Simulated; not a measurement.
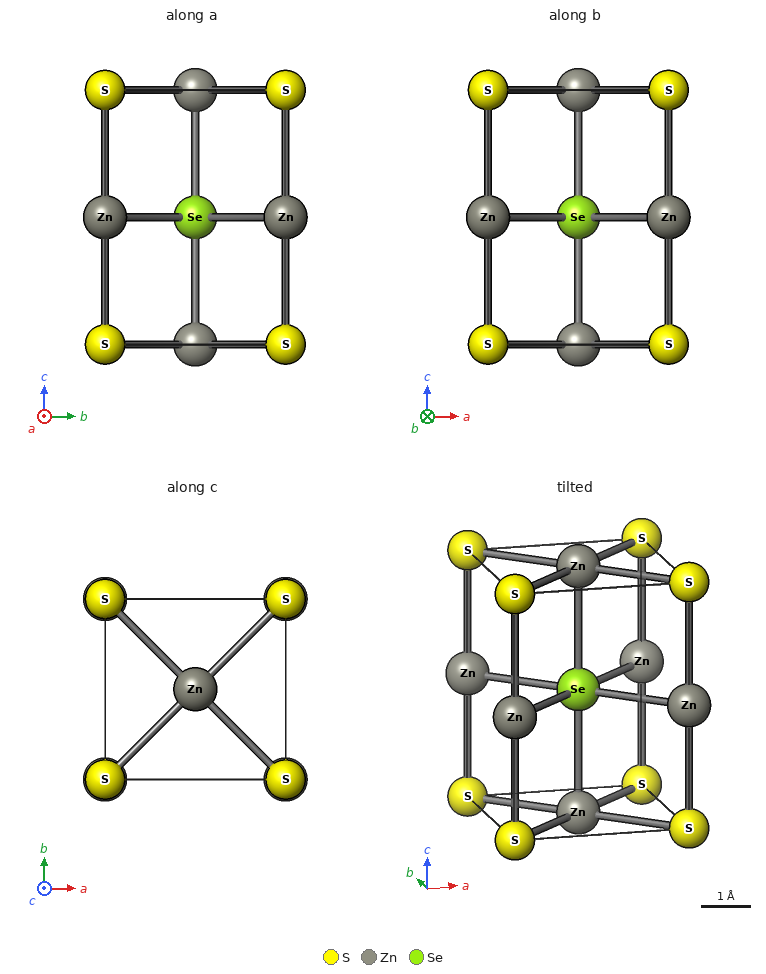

Drawn in the ball-and-stick manner and seen along the a axis, along the b axis, along the c axis and slightly off an axis. The conventional unit cell is drawn as a box.

Lattice parameters: a = 3.711 Å, b = 3.711 Å, c = 5.231 Å, α = 90.00°, β = 90.00°, γ = 90.00°. Put a along x and b in the xy plane.

Record the structure as a POSCAR file.

```
S Zn Se
1.0
     3.711    0.000    0.000
     0.000    3.711    0.000
     0.000    0.000    5.231
S Zn Se
1 2 1
Direct
  0.0000 0.0000 0.0000
  0.0000 0.0000 0.5000
  0.5000 0.5000 0.0000
  0.5000 0.5000 0.5000
```

The structure comes from a structure type filled with these elements by a generator (whether the compound takes this form wasn't checked). The structure drawn was relaxed with DFT, PBE, plane waves, PAW.

The PBE relaxation behind this (4 atoms in its input) took 13 s of wall time on 2 threads of Arm Neoverse V2. The host was shared with other jobs. The program was a development build.
